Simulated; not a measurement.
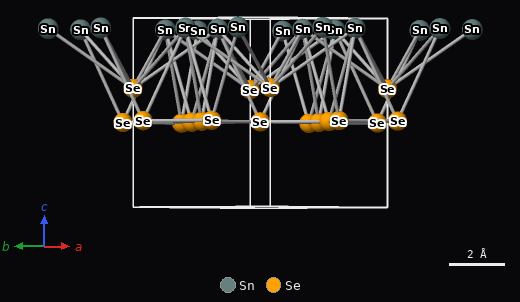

Crystalline SnSe$_{2}$ (a generated structure, set up in P6mm) (coarse preliminary run), before the relaxation. Style: ball-and-stick. Shown: the cell of the calculation, from a free direction.

Level of theory: DFT PBE, scalar-relativistic, plane waves, PAW.

The input:
```yaml
crystal:
  lattice:
    - [5.42513994, 0.0, 0.0]
    - [-2.71256997, 4.69830901, 0.0]
    - [0.0, 0.0, 6.91840459]
  atoms:
    - { symbol: Sn, position: [0.33333333, 0.66666667, 0.94232626] }
    - { symbol: Sn, position: [0.66666667, 0.33333333, 0.94232626] }
    - { symbol: Se, position: [0.5, 0.0, 0.45199395] }
    - { symbol: Se, position: [0.0, 0.5, 0.45199395] }
    - { symbol: Se, position: [0.5, 0.5, 0.45199395] }
    - { symbol: Se, position: [0.0, 0.0, 0.62787082] }
basis:
  ecutwfc: 420
kpoints:
  mp_grid: { grid: [6, 6, 4] }
hamiltonian:
  xc: pbe
scf:
  occupations: { method: gaussian, width: 0.1 }
  lower_state_search: "off"
output:
  forces: true
  stress: true
  eigenvalues: true
relax:
  adjacent_minimum: "off"
  f_tol: 0.04
  max_steps: 70
  cell: { stress_tol: 0.4 }
```

Launched with:
```bash
dft run input.yaml --threads 1 --pin off --max-ram 2560MiB --backend cpu --events-out ev --progress --plain --runs-dir out
```

Q: Where does the relaxation end?

A: Se6 moves most relative to the cell: 1.40 Å along +c. By element the largest moves are Se 1.40 Å, Sn 0.08 Å. The drawn cell changes as follows: a = b 5.425 → 5.586 Å (+3.0 %), c 6.918 → 5.834 Å (−15.7 %); the volume changes by −10.6 %. Near-neighbour distances that change, for instance: Se3–Se6 2.973 → 3.980 Å, Sn1–Se3 3.858 → 3.100 Å, Sn1–Se6 3.814 → 3.244 Å, Sn1–Se3 (another image) 3.736 → 3.571 Å. The space group stays P6mm (No. 183). The energy falls by 2.433 eV per cell of the calculation in 11 accepted moves (12 points after the start). Largest force component: 0.71 eV/Å at the start, 0.0032 eV/Å at the end. Pressure: −0.45 GPa at the start and 0.04 GPa at the end. The SCF was repeated once at an unchanged geometry on a basis and grid sized afresh for the cell, which shifted the energy by 0.8 meV per cell of the calculation at most. Cost: 92 s on 1 thread of AMD EPYC 9R45 96-Core Processor (Zen 5) (shared host), peak memory 0.53 GiB.

The structure at the end:

```
Sn Se
1.0
     5.58609    0.00000    0.00000
    -2.79305    4.83770    0.00000
     0.00000    0.00000    5.83377
Sn Se
2 4
Direct
  0.33333 0.66667 0.92785
  0.66667 0.33333 0.92785
  0.50000 0.00000 0.38168
  0.00000 0.50000 0.38168
  0.50000 0.50000 0.38168
  0.00000 0.00000 0.86777
```

After the run, drawn alike:

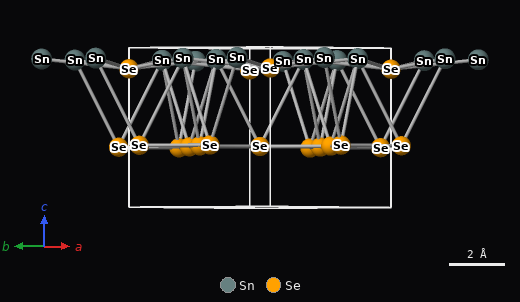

Limits of the set-up: without a dispersion correction the spacing of layers or molecules that only dispersion holds together is unreliable.
